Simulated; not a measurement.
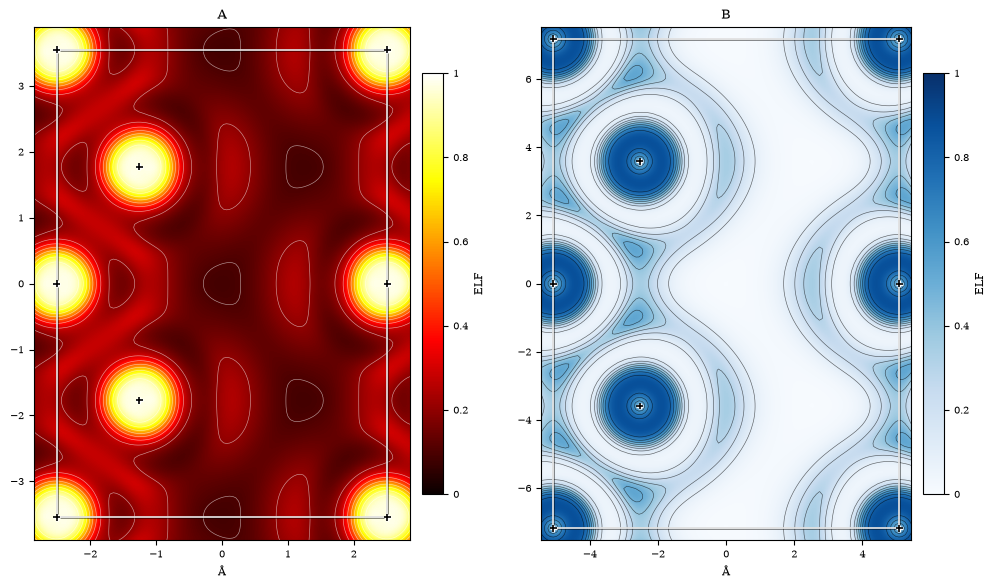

The electron localisation function of 2 systems, each on a plane through atoms (crosses mark nuclei in the plane).

Theory: DFT, BLYP, plane waves (420 eV) with PAW, scalar-relativistic.

System 1: Co, the (110) plane of the conventional cell. Space group Fd-3m; set up as Co, diamond; a generated structure, not necessarily the stable one; changed on purpose from its base cell (volume × 0.92); computed pressure about 9 GPa in this cell; spin-polarised.

System 2: K, the (101) plane of the conventional cell. Space group Fd-3m; set up as K, diamond; a generated structure, not necessarily the stable one; a base cell at its own volume.

```cif
data_structure
_symmetry_space_group_name_H-M 'P 1'
_symmetry_Int_Tables_number 1
_cell_length_a 10.1570
_cell_length_b 10.1570
_cell_length_c 10.1570
_cell_angle_alpha 90.000
_cell_angle_beta 90.000
_cell_angle_gamma 90.000
_cell_volume 1047.83
loop_
_atom_site_label
_atom_site_type_symbol
_atom_site_fract_x
_atom_site_fract_y
_atom_site_fract_z
_atom_site_occupancy
K1 K 0.75000 0.25000 0.25000 1
K2 K 0.25000 0.75000 0.25000 1
K3 K 0.25000 0.25000 0.75000 1
K4 K 0.75000 0.75000 0.75000 1
K5 K 0.50000 0.00000 0.00000 1
K6 K 0.00000 0.50000 0.00000 1
K7 K 0.00000 0.00000 0.50000 1
K8 K 0.50000 0.50000 0.50000 1
```

Q: Which map belongs to which system?

A: Panel A is system 1, Co: the plane holds Co. Co–Co (2.17 Å): the ELF is about 0.30 at the midpoint: no localised pair shows between them. Panel B is system 2, K: the plane holds K. K–K (4.40 Å): the ELF is about 0.35 at the midpoint; no localised pair shows between them.

Timing: of two timed runs behind this (BLYP equation of state; inputs of 2 atoms), the shorter took 2.1 s of wall time and the longer 5.6 s, on 2 threads (processor not recorded). The program was a development build.
